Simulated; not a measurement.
# Geometry relaxation of Si$_{31}$C$_{32}$ (charge +1) (part 2 of 2)

Si$_{31}$C$_{32}$ (defect cell, 63 atoms in the cell, total charge +1); DFT, PBEsol, PAW, plane waves; cutoff 420 eV, 1×1×1 k-mesh, Fermi–Dirac smearing of 0.01 eV.

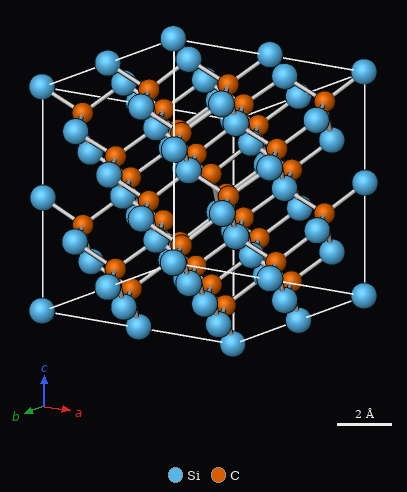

**Figure 1.** The structure as given in the input (ball-and-stick view of the cell of the calculation, seen at an oblique angle).

## Output, continued
```
  atom  45  C      0.00264819     0.00076736     0.00072469
  atom  46  C      0.00036092    -0.00012918    -0.00041097
  atom  47  C     -0.00141261    -0.00043282     0.00041980
  atom  48  C     -0.00026048    -0.00015722    -0.00062371
  atom  49  C     -0.00124483    -0.00071148    -0.00097102
  atom  50  C      0.00109316     0.00313588    -0.00020256
  atom  51  C      0.00045964    -0.00066920     0.00140142
  atom  52  C      0.00047433    -0.00033513    -0.00144550
  atom  53  C     -0.00070179     0.00061198     0.00012235
  atom  54  C      0.00158593    -0.00014225     0.00258034
  atom  55  C     -0.00054327     0.00126311    -0.00128540
  atom  56  C      0.00055170    -0.00008177     0.00081642
  atom  57  C     -0.00055386    -0.00163590    -0.00008795
  atom  58  C     -0.00002849    -0.00049427    -0.00297181
  atom  59  C      0.00071556    -0.00034835    -0.00122775
  atom  60  C     -0.00087629     0.00126797     0.00061915
  atom  61  C     -0.00039036     0.00108036     0.00022677
  atom  62  C     -0.00037638     0.00234472     0.00189962
  atom  63  C      0.00058055    -0.00064354     0.00032809
  max |Σ_I F_I| component: 1.51e-5 eV/Å
--- Charged-cell corrections in eV (Makov–Payne, q = +1.000 e, ε = 9.700) ---
  F (periodic)     = -27178.569901  (uncorrected; the corrections below are reported, never added to it)
  E_corr1          = +0.241686  (monopole, q²α_M/2εL)
  F Makov-Payne    = -27178.328215  (F + E_corr1; no measured alignment; for a localised charge, not one spread in a band: unchecked)
--- Band table (eV) ---
  k-point 0 ↑: bands = ["-6.0013", "-5.2502", "-5.2501", "-5.0938", "-4.4851", "-4.4850", "-4.3065", "-3.7390", "-3.7198", "-3.7197", "-3.5494", "-3.0948", "-3.0948", "-3.0699", "-2.9875", "-2.9874", "-2.8420", "-2.6404", "-2.6403", "-2.4469", "-2.0707", "-2.0706", "-1.8378", "-1.7195", "-1.7194", "-1.6453", "-1.5239", "-1.5239", "-1.5150", "-1.3941", "-1.3940", "-1.1513", "1.0206", "1.0207", "1.0518", "1.5927", "1.5927", "1.8220", "1.8863", "1.9017",
      "1.9018", "1.9415", "1.9684", "1.9684", "1.9893", "1.9894", "2.0746", "2.4914", "2.4948", "2.5377", "2.5377", "2.7069", "2.7071", "3.5075", "3.9028", "3.9029", "3.9516", "3.9525", "3.9525", "3.9813", "4.0719", "4.0719", "4.1233", "4.2418", "4.2419", "4.3351", "4.5147", "4.5148", "4.8956", "5.0289", "5.0289", "5.2046", "5.3906", "5.4257", "5.4258", "5.5282", "5.5282", "5.5981", "5.6014", "5.6014",
      "5.6369", "5.7894", "5.7895", "5.8656", "5.9157", "5.9157", "6.1182", "6.1726", "6.1726", "6.2252", "6.3905", "6.3906", "6.6330", "6.6928", "6.7294", "6.7294", "6.8345", "6.8345", "6.9316", "6.9317", "6.9825", "7.0770", "7.1341", "7.1341", "7.1568", "7.1569", "7.1771", "7.3749", "7.3750", "7.4870", "7.5889", "7.7070", "7.7120", "7.7122", "7.8032", "7.9376", "7.9377", "8.0820", "8.0820", "8.3329",
      "8.3372", "8.3373", "8.4659", "8.7353", "8.7353", "8.9777", "9.6540", "9.6542", "11.4037", "11.4038", "11.4602", "12.7265", "12.7542", "12.7544", "13.3571", "13.3572", "13.3716", "13.4696", "13.4697", "13.4947", "13.5611", "13.6165", "13.6166", "14.3042", "14.3044", "14.3435", "14.3859", "14.4220", "14.4221", "14.4223", "14.5736", "14.5736", "14.6691", "14.6692", "14.6782", "14.8860", "14.8862", "14.9864", "15.0887", "15.4168",
      "15.4922", "15.4923", "15.6170", "15.7161", "15.7162", "16.1054", "16.2904", "16.2905", "16.4017", "16.5732", "16.5733", "16.5965", "16.5967", "16.6210", "16.6348", "16.6349", "16.6637", "16.7222", "16.7223", "16.8504", "16.8505", "16.8662", "16.9473", "16.9525", "16.9527", "17.0442", "17.1388", "17.1390", "17.1702"]
  k-point 0 ↓: bands = ["-5.9880", "-5.2449", "-5.2449", "-5.0616", "-4.4799", "-4.4799", "-4.2557", "-3.7148", "-3.7147", "-3.7066", "-3.5304", "-3.0885", "-3.0885", "-3.0693", "-2.9734", "-2.9733", "-2.8288", "-2.6328", "-2.6328", "-2.3136", "-2.0665", "-2.0664", "-1.7588", "-1.7097", "-1.7097", "-1.5926", "-1.5143", "-1.5130", "-1.5130", "-1.3831", "-1.3830", "-0.9378", "1.0320", "1.0320", "1.0591", "1.6022", "1.6022", "1.8496", "1.8874", "1.9058",
      "1.9058", "1.9481", "1.9747", "1.9747", "2.0088", "2.0088", "2.0910", "2.4939", "2.5429", "2.5430", "2.5561", "2.7300", "2.7301", "3.5353", "3.9117", "3.9117", "3.9601", "3.9602", "3.9749", "3.9861", "4.0821", "4.0822", "4.1621", "4.2544", "4.2544", "4.3778", "4.5450", "4.5451", "4.9176", "5.0410", "5.0410", "5.2540", "5.3953", "5.4355", "5.4356", "5.5329", "5.5329", "5.6005", "5.6100", "5.6101",
      "5.6579", "5.8100", "5.8100", "5.9200", "5.9347", "5.9348", "6.1227", "6.2058", "6.2058", "6.2741", "6.4017", "6.4018", "6.6959", "6.6984", "6.7406", "6.7406", "6.8504", "6.8505", "6.9384", "6.9385", "6.9899", "7.0787", "7.1581", "7.1581", "7.1678", "7.1679", "7.1795", "7.3928", "7.3928", "7.5130", "7.5938", "7.7607", "7.7609", "7.7683", "7.8057", "7.9509", "7.9510", "8.0912", "8.0913", "8.3637",
      "8.3637", "8.3794", "8.4686", "8.7648", "8.7648", "9.6884", "9.6885", "10.0850", "11.4129", "11.4131", "11.4793", "12.7600", "12.7602", "12.7748", "13.3655", "13.3656", "13.3782", "13.4777", "13.4778", "13.5209", "13.6202", "13.6297", "13.6297", "14.3100", "14.3103", "14.3492", "14.4042", "14.4351", "14.4351", "14.4398", "14.5807", "14.5808", "14.6861", "14.6863", "14.7105", "14.8910", "14.8912", "15.0015", "15.1155", "15.4602",
      "15.5017", "15.5019", "15.6476", "15.7224", "15.7225", "16.1369", "16.2998", "16.2999", "16.4122", "16.5780", "16.5782", "16.6014", "16.6016", "16.6232", "16.6401", "16.6402", "16.6757", "16.7312", "16.7313", "16.8693", "16.8693", "16.8872", "16.9578", "16.9580", "17.0145", "17.0474", "17.1548", "17.1550", "17.1726"]
--- Relaxed structure (6 steps of the walk, 5 accepted, 0 SCFs on fresh bases) ---
  F+E_penalty+E_count = -27178.56990094 eV   max|allowed force component| = 3.650e-3 eV/Å
  atoms:
    - { symbol: Si, position: [1.0001702817921823, -0.00018994589147208732, 0.00036882932291634686] }
    - { symbol: Si, position: [-0.0002831854067707234, 0.999343350131831, 0.5019142184528091] }
    - { symbol: Si, position: [0.9997204966481956, 0.5013385273194068, 0.9999059798922751] }
    - { symbol: Si, position: [-3.57787078161045e-5, 0.499728161710595, 0.5002912265660854] }
    - { symbol: Si, position: [0.5017145476557738, -0.0006688881380536501, -9.749741910840261e-5] }
    - { symbol: Si, position: [0.5000971189499842, 0.9995960644748938, 0.500291407576458] }
    - { symbol: Si, position: [0.5000983246952205, 0.4997257628178202, 1.0001550781364208] }
    - { symbol: Si, position: [0.24995773273265015, 0.2495937950451697, 0.0001092192185066153] }
    - { symbol: Si, position: [0.24889236522608102, 0.24852457794385602, 0.4973478580471613] }
    - { symbol: Si, position: [0.24976821697327506, 0.7495953715545348, 0.0003182691986357704] }
    - { symbol: Si, position: [0.25040555570660133, 0.749799891454136, 0.5044963345475642] }
    - { symbol: Si, position: [0.7499796868401851, 0.24938407276309932, 1.0003108198315802] }
    - { symbol: Si, position: [0.7501720018481765, 0.25004326511806113, 0.5045028528302342] }
    - { symbol: Si, position: [0.7505669338370762, 0.7502013927699593, 0.9993954421244963] }
    - { symbol: Si, position: [0.7505354503640422, 0.7501576769523453, 0.49936164770455316] }
    - { symbol: Si, position: [0.24995705727212575, 0.9995379115027941, 0.2501602244007983] }
    - { symbol: Si, position: [0.24976093738133787, -0.00023492669446874617, 0.7501699396990384] }
    - { symbol: Si, position: [0.24889295532379843, 0.4967863144806026, 0.24908942621380864] }
    - { symbol: Si, position: [0.25041323449424435, 0.5039202413452241, 0.7503493982759984] }
    - { symbol: Si, position: [0.7499676518503836, 0.9997581757267611, 0.2499524628596948] }
    - { symbol: Si, position: [0.750576685500574, -0.001161446514409251, 0.750755863095658] }
    - { symbol: Si, position: [0.7501744311562596, 0.5039367740041627, 0.2506066737997791] }
    - { symbol: Si, position: [0.7505284783884933, 0.4988166357316321, 0.7507266383140507] }
    - { symbol: Si, position: [-9.079518477953929e-5, 0.2495881237362147, 0.2501629353700371] }
    - { symbol: Si, position: [0.00013922146416582253, 0.24939823838801334, 0.7501565687870185] }
    - { symbol: Si, position: [1.000135217804348, 0.7496058492302657, 0.24994848829279723] }
    - { symbol: Si, position: [-0.0007959152976576595, 0.750199741516649, 0.7507715728778588] }
    - { symbol: Si, position: [0.4971594408432834, 0.24850764109896792, 0.24906690196132802] }
    - { symbol: Si, position: [0.50429125235833, 0.25005756688252606, 0.7503629289773031] }
    - { symbol: Si, position: [0.5042908611889865, 0.7497852100525146, 0.25062451338479474] }
    - { symbol: Si, position: [0.499173811956437, 0.7501500501097212, 0.7507000355079326] }
    - { symbol: C, position: [0.1251988393250367, 0.12483149532312426, 0.12540388739136593] }
    - { symbol: C, position: [0.12458063076657132, 0.12420607495133199, 0.6259517807671093] }
    - { symbol: C, position: [0.12457753897581086, 0.6253815385455547, 0.12476372608363731] }
    - { symbol: C, position: [0.1243691410795272, 0.6254008471107663, 0.6259686167849872] }
    - { symbol: C, position: [0.6257615831098727, 0.12419270271748224, 0.12474825351096311] }
    - { symbol: C, position: [0.6257660319358933, 0.12401764486067741, 0.6259668188105316] }
    - { symbol: C, position: [0.6257699672458925, 0.6253982244663431, 0.1245833438638132] }
    - { symbol: C, position: [0.6383466443872616, 0.6379729961521526, 0.6385187861613674] }
    - { symbol: C, position: [0.3749537349462883, 0.37458113131200776, 0.12449370087773023] }
    - { symbol: C, position: [0.36145009837851794, 0.3610833342161539, 0.6380253582745415] }
    - { symbol: C, position: [0.37434007018597387, 0.8753234374747944, 0.1249149070444868] }
    - { symbol: C, position: [0.37542241956633654, 0.8756902293611256, 0.626091549555228] }
    - { symbol: C, position: [0.8757044484030634, 0.3739563545158338, 0.12490461531667442] }
    - { symbol: C, position: [0.8760481280840003, 0.3750640003368786, 0.6260927787692541] }
    - { symbol: C, position: [0.8753669865388447, 0.8750028228317523, 0.1253369526185406] }
    - { symbol: C, position: [0.8759217364537396, 0.8755416014572428, 0.625839746317775] }
    - { symbol: C, position: [0.37495063161667247, 0.12392212416034767, 0.37513891821480505] }
    - { symbol: C, position: [0.3743434132055627, 0.12435092098806175, 0.875904860411644] }
    - { symbol: C, position: [0.3614390805201267, 0.6374698349362897, 0.36166114641084] }
    - { symbol: C, position: [0.3754324632523305, 0.6255276600339482, 0.8762361260363637] }
    - { symbol: C, position: [0.8756986708178566, 0.12434079250443121, 0.3745431950422108] }
    - { symbol: C, position: [0.8753816308276127, 0.12477303652183885, 0.8755516074442657] }
    - { symbol: C, position: [0.8760608783670442, 0.6255323753016176, 0.3756076201113426] }
    - { symbol: C, position: [0.8759158749496996, 0.6252709986117584, 0.876118304259689] }
    - { symbol: C, position: [0.12428530980769505, 0.374576043866517, 0.3751379045413581] }
    - { symbol: C, position: [0.12472198646160314, 0.37397542016884644, 0.8758932770661492] }
    - { symbol: C, position: [0.12471226956904133, 0.8753350323307275, 0.37454765758059627] }
    - { symbol: C, position: [0.12514191643485098, 0.875002975570518, 0.8755736278563363] }
    - { symbol: C, position: [0.637899890899431, 0.361039883142624, 0.36160650151141216] }
    - { symbol: C, position: [0.6259041091160322, 0.37505953056070584, 0.8762518415304013] }
    - { symbol: C, position: [0.6258996675851299, 0.8756789031372857, 0.3756177033244537] }
    - { symbol: C, position: [0.6256449315314938, 0.8755388559079076, 0.876090628661643] }
--- Löwdin populations: 63 sites ---
  site symbol       q [e]    m [muB]
     0     Si      2.9513     0.0002
     1     Si      2.9580     0.0082
     2     Si      2.9580     0.0082
     3     Si      2.9399     0.0001
     4     Si      2.9580     0.0082
     5     Si      2.9399     0.0001
     6     Si      2.9399     0.0001
     7     Si      2.9479     0.0003
     8     Si      2.9381     0.0042
     9     Si      2.9481     0.0000
    10     Si      2.9513    -0.0012
    11     Si      2.9481     0.0000
    12     Si      2.9512    -0.0012
    13     Si      2.9472    -0.0009
    14     Si      2.9385    -0.0144
    15     Si      2.9479     0.0003
    16     Si      2.9481     0.0000
    17     Si      2.9381     0.0043
    18     Si      2.9513    -0.0012
    19     Si      2.9481     0.0000
    20     Si      2.9472    -0.0009
    21     Si      2.9512    -0.0012
    22     Si      2.9385    -0.0144
    23     Si      2.9479     0.0003
    24     Si      2.9481     0.0000
    25     Si      2.9481     0.0000
    26     Si      2.9472    -0.0009
    27     Si      2.9381     0.0042
    28     Si      2.9513    -0.0012
    29     Si      2.9513    -0.0012
    30     Si      2.9385    -0.0144
    31      C      4.9427    -0.0003
    32      C      4.9384     0.0018
    33      C      4.9384     0.0018
    34      C      4.9554    -0.0003
    35      C      4.9384     0.0018
    36      C      4.9553    -0.0003
    37      C      4.9553    -0.0003
    38      C      4.7550     0.7649
    39      C      4.9545     0.0009
    40      C      4.6919     0.0204
    41      C      4.9124    -0.0012
    42      C      4.9551     0.0035
    43      C      4.9124    -0.0012
    44      C      4.9551     0.0035
    45      C      4.9432     0.0012
    46      C      4.9502     0.0456
    47      C      4.9545     0.0009
    48      C      4.9124    -0.0012
    49      C      4.6918     0.0203
    50      C      4.9551     0.0035
    51      C      4.9124    -0.0012
    52      C      4.9432     0.0012
    53      C      4.9551     0.0035
    54      C      4.9502     0.0456
    55      C      4.9545     0.0009
    56      C      4.9125    -0.0012
    57      C      4.9125    -0.0012
    58      C      4.9432     0.0012
    59      C      4.6917     0.0203
    60      C      4.9551     0.0035
    61      C      4.9551     0.0035
    62      C      4.9502     0.0456
  spilling = 0.009724 (of n_electrons = 251.000000)
```

This output came from the following input.

## Input
```yaml
crystal:
  lattice:
    - [8.713706, 0.000000, 0.000000]
    - [0.000000, 8.713706, 0.000000]
    - [0.000000, 0.000000, 8.713706]
  atoms:
    - { symbol: Si, position: [0.998303, 0.002952, 0.001542] }
    - { symbol: Si, position: [0.000439, 0.998437, 0.505201] }
    - { symbol: Si, position: [0.997688, 0.501011, 0.999174] }
    - { symbol: Si, position: [0.003405, 0.500691, 0.500492] }
    - { symbol: Si, position: [0.503701, 0.001515, 0.004624] }
    - { symbol: Si, position: [0.499625, 0.996812, 0.497860] }
    - { symbol: Si, position: [0.502247, 0.496416, 0.997503] }
    - { symbol: Si, position: [0.250736, 0.251588, 0.000025] }
    - { symbol: Si, position: [0.247524, 0.248398, 0.502160] }
    - { symbol: Si, position: [0.252414, 0.749272, 0.000940] }
    - { symbol: Si, position: [0.248857, 0.751546, 0.496404] }
    - { symbol: Si, position: [0.752580, 0.250042, 0.997896] }
    - { symbol: Si, position: [0.751946, 0.250497, 0.497954] }
    - { symbol: Si, position: [0.749609, 0.749546, 0.996460] }
    - { symbol: Si, position: [0.754019, 0.750894, 0.499296] }
    - { symbol: Si, position: [0.250552, 0.995204, 0.256587] }
    - { symbol: Si, position: [0.249842, 0.000934, 0.746659] }
    - { symbol: Si, position: [0.251726, 0.502091, 0.247090] }
    - { symbol: Si, position: [0.247898, 0.497320, 0.747356] }
    - { symbol: Si, position: [0.749854, 0.998511, 0.254735] }
    - { symbol: Si, position: [0.748377, 0.003368, 0.748107] }
    - { symbol: Si, position: [0.750079, 0.499047, 0.252141] }
    - { symbol: Si, position: [0.748912, 0.503846, 0.753784] }
    - { symbol: Si, position: [0.002711, 0.253499, 0.251463] }
    - { symbol: Si, position: [0.001128, 0.251964, 0.750089] }
    - { symbol: Si, position: [0.997159, 0.750935, 0.254447] }
    - { symbol: Si, position: [0.000016, 0.748928, 0.747231] }
    - { symbol: Si, position: [0.498493, 0.251533, 0.245548] }
    - { symbol: Si, position: [0.498392, 0.252102, 0.750443] }
    - { symbol: Si, position: [0.499756, 0.747526, 0.247152] }
    - { symbol: Si, position: [0.502282, 0.748547, 0.747318] }
    - { symbol: C, position: [0.124683, 0.123160, 0.123536] }
    - { symbol: C, position: [0.125233, 0.126291, 0.625631] }
    - { symbol: C, position: [0.123853, 0.624953, 0.125976] }
    - { symbol: C, position: [0.123937, 0.623893, 0.627933] }
    - { symbol: C, position: [0.624696, 0.128881, 0.123796] }
    - { symbol: C, position: [0.625514, 0.123370, 0.627461] }
    - { symbol: C, position: [0.627619, 0.625724, 0.130082] }
    - { symbol: C, position: [0.623485, 0.621879, 0.622976], spin: 0.25 }
    - { symbol: C, position: [0.376247, 0.378399, 0.124134] }
    - { symbol: C, position: [0.373983, 0.372634, 0.622247], spin: 0.25 }
    - { symbol: C, position: [0.377253, 0.871886, 0.127456] }
    - { symbol: C, position: [0.374857, 0.873848, 0.624467] }
    - { symbol: C, position: [0.872452, 0.372347, 0.126326] }
    - { symbol: C, position: [0.875562, 0.374356, 0.625636] }
    - { symbol: C, position: [0.872220, 0.875572, 0.127475] }
    - { symbol: C, position: [0.875588, 0.872369, 0.624563] }
    - { symbol: C, position: [0.371316, 0.121876, 0.377804] }
    - { symbol: C, position: [0.371414, 0.125464, 0.878354] }
    - { symbol: C, position: [0.373969, 0.622602, 0.379130], spin: 0.25 }
    - { symbol: C, position: [0.378923, 0.627098, 0.876238] }
    - { symbol: C, position: [0.876161, 0.125264, 0.376975] }
    - { symbol: C, position: [0.874334, 0.121577, 0.876102] }
    - { symbol: C, position: [0.877514, 0.625036, 0.374170] }
    - { symbol: C, position: [0.874879, 0.627839, 0.878571] }
    - { symbol: C, position: [0.126083, 0.373965, 0.375100] }
    - { symbol: C, position: [0.127604, 0.374953, 0.872400] }
    - { symbol: C, position: [0.126881, 0.876873, 0.375977] }
    - { symbol: C, position: [0.123885, 0.874997, 0.875609] }
    - { symbol: C, position: [0.623861, 0.375849, 0.374789], spin: 0.25 }
    - { symbol: C, position: [0.623911, 0.376132, 0.880383] }
    - { symbol: C, position: [0.631369, 0.871483, 0.372838] }
    - { symbol: C, position: [0.623789, 0.874322, 0.873546] }
  symmetry: { detect: false }
kpoints:
  mp_grid: { grid: [1, 1, 1], shift: [0.25, 0.25, 0.25] }
hamiltonian:
  xc: pbesol
total_charge: 1
magnetization:
  spin_polarized: true
scf:
  occupations: { method: fermi_dirac, width: 0.01 }
relax:
  f_tol: 0.03
  max_steps: 80
  escape_saddle: false
  adjacent_minimum: "off"
output:
  forces: true
  eigenvalues: true
  populations: true
  charged_corrections: { epsilon: 9.7 }
```

Command:
```bash
dft run in.yaml --threads 7 --pin off --max-ram 13300MiB --runs-dir r --events-out ev --progress --plain
```

## Key numbers

- outcome: converged
- electrons treated: 251
- free energy: −27178.5699 eV
- Fermi energy: 9.312 eV
- net moment of the cell: 1.00 μB
- largest force (length of the vector) at the end: 0.004 eV/Å
- hardware: 7 threads of Arm Neoverse-V2, 14 GiB of memory available, shared host
- wall time: 64 s (CPU time 6.9 min)
- peak memory: 1.7 GiB

## Notes

The k-point mesh may be coarse for a cell of this size, so the results may not be converged.
